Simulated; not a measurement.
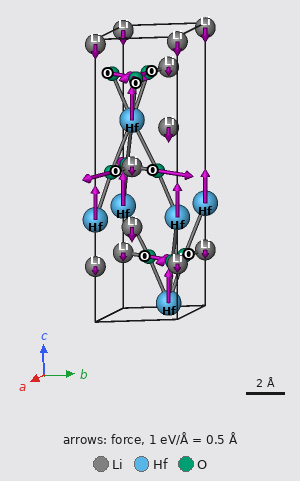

Starting geometry of crystalline Li2HfO3 (a generated structure, set up in R3m) (coarse preliminary run) with the computed forces as purple arrows. Style: ball-and-stick. Shown: the conventional cell (3 times the calculation's cell), slightly off an axis. Lengths and directions refer to the drawn axes.

The calculation used DFT PBE, scalar-relativistic, plane waves, PAW.

Input
```yaml
crystal:
  lattice:
    - [2.20738491, 1.27443427, 5.06608845]
    - [-2.20738491, 1.27443427, 5.06608845]
    - [0.0, -2.54886855, 5.06608845]
  atoms:
    - { symbol: Li, position: [0.80361147, 0.80361147, 0.80361147] }
    - { symbol: Li, position: [0.01711743, 0.01711743, 0.01711743] }
    - { symbol: Hf, position: [0.63817824, 0.63817824, 0.63817824] }
    - { symbol: O, position: [0.62362036, 0.18907808, 0.62362036] }
    - { symbol: O, position: [0.62362036, 0.62362036, 0.18907808] }
    - { symbol: O, position: [0.18907808, 0.62362036, 0.62362036] }
basis:
  ecutwfc: 420
kpoints:
  mp_grid: { grid: [6, 6, 6] }
hamiltonian:
  xc: pbe
scf:
  occupations: { method: gaussian, width: 0.1 }
  lower_state_search: "off"
output:
  forces: true
  stress: true
  eigenvalues: true
relax:
  adjacent_minimum: "off"
  f_tol: 0.04
  max_steps: 70
  cell: { stress_tol: 0.4 }
```

Launched with:
```bash
dft run input.yaml --threads 1 --pin off --max-ram 2560MiB --backend cpu --events-out ev --progress --plain --runs-dir out
```

> What follows when this structure is relaxed?

It isn't relaxed: the largest force vector, on O atoms, is 4.10 eV/Å. The final displacements have little in common with the starting forces (cosine between the two patterns 0.13). Over 28 accepted moves (31 points after the start) the energy falls by 3425 meV per atom. The largest force component goes from 4.1 to 0.0016 eV/Å. Pressure: 10.83 GPa at the start and 0.00 GPa at the end. At 3 points the geometry stayed and the basis and grid were re-selected for the new cell (energy shift of 108 meV per atom at most each time). Li2 moves most relative to the cell: 1.85 Å along −c. By element the largest moves are Li 1.85 Å, O 0.67 Å, Hf 0.58 Å. The drawn cell changes as follows: a = b 4.415 → 5.604 Å (+26.9 %), c 15.198 → 8.014 Å (−47.3 %); the volume changes by −15.0 %. Some distances before and after: Li2–Hf3 9.439 → 2.543 Å, Li2–O4 7.103 → 2.019 Å, Li2–Hf3 (another image) 2.641 → 4.278 Å, Hf3–O4 3.011 → 2.098 Å. New bonds form: Li2–O4 (7.10 → 2.02 Å), Li2–O5 (7.10 → 2.02 Å), Li2–O6 (7.10 → 2.02 Å). Bond angles that change, for instance: O4–Hf3–O5 134.3° → 96.2°, O4–Li1–O5 119.2° → 87.9°, Li1–O5–Hf3 56.3° → 76.3°. The space group (tolerance 0.01 Å) goes from R3m (No. 160) to R-3m (No. 166).

Cost: the PBE cell relaxation behind this (6 atoms in its input) took 3.1 min of wall time on one thread of Intel Xeon 6975P-C (Granite Rapids), with a peak memory of 0.43 GiB. The host was shared, and the program was a development build.
